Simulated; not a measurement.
System: BaNaH3Pd.

Input

```
crystal:
  lattice:
    - [6.047999289, 0.0, 0.0]
    - [-3.0239996445, 5.2377210263, 0.0]
    - [0.0, 0.0, 6.061]
  atoms:
    - { symbol: Na, position: [0.0, 0.0, 0.0] }
    - { symbol: Na, position: [0.0, 0.0, 0.5] }
    - { symbol: Ba, position: [0.6666666667, 0.3333333333, 0.25] }
    - { symbol: Ba, position: [0.3333333333, 0.6666666667, 0.75] }
    - { symbol: H, position: [0.1679051761, 0.3358103523, 0.25] }
    - { symbol: H, position: [0.8320948239, 0.1679051761, 0.75] }
    - { symbol: H, position: [0.6641896477, 0.8320948239, 0.25] }
    - { symbol: H, position: [0.8320948239, 0.6641896477, 0.75] }
    - { symbol: H, position: [0.1679051761, 0.8320948239, 0.25] }
    - { symbol: H, position: [0.3358103523, 0.1679051761, 0.75] }
    - { symbol: Pd, position: [0.3333333333, 0.6666666667, 0.25] }
    - { symbol: Pd, position: [0.6666666667, 0.3333333333, 0.75] }
kpoints:
  mp_grid: { grid: [6, 6, 5] }
scf:
  occupations: { method: fermi_dirac, width: 0.05 }
hamiltonian:
  xc: pbe
  pseudopotentials: { kind: paw_fr }
output:
  forces: true
  stress: true
  populations: true
  efg:
    quadrupole_moments_barn: { Na: 0.104, Ba: 0.236, H: 0.00285783, Pd: 0.66 }
    contact_densities: true
  write_density: true
  write_potential: true
  elf: true
  volumetric_format: npy
magnetization:
  noncollinear: true
  spin_orbit: true
```

Run with:

```sh
dft run input.yaml --threads 1 --pin off --max-ram 2560MiB --backend cpu --events-out ev --progress --plain --runs-dir out
```

Below, planes, directions and counts refer to the conventional cell (a = 6.05 Å, b = 6.05 Å, c = 6.06 Å, α = 90.00°, β = 90.00°, γ = 120.00°).

Space group P6₃/mmc.

These are results of DFT, PBE, plane-wave PAW, default files, with spin-orbit coupling, not measurements.

**Predict the valence pseudo-density and electron localisation function between the atoms.**

Pd–H (1.73 Å): the density is about 1.4 e/Å³ at the midpoint; the ELF climbs to about 1 towards the hydrogen.
Na–H (2.32 Å): the density is about 0.09 e/Å³ at the midpoint; the ELF climbs to about 1 towards the hydrogen: an ionic contact to a hydride ion.
Ba–Pd (3.03 Å): ρ at the midpoint is about 0.21 e/Å³; the ELF is about 0.15 at the midpoint; no shared electron pair shows on this line.

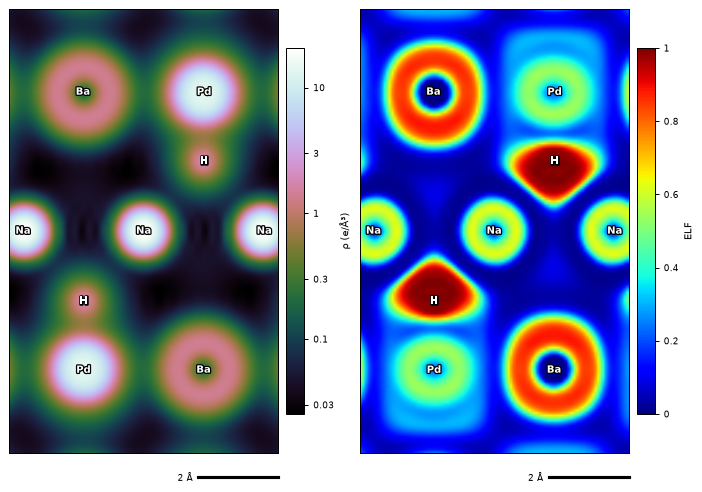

Computed valence pseudo-density and electron localisation function on the (110) plane of the conventional cell, in this order. 

Time and hardware: the run behind this (12 atoms in its input) took 2.4 min (wall time) on one thread of Arm Neoverse V2. The host was shared, and the program was a development build.
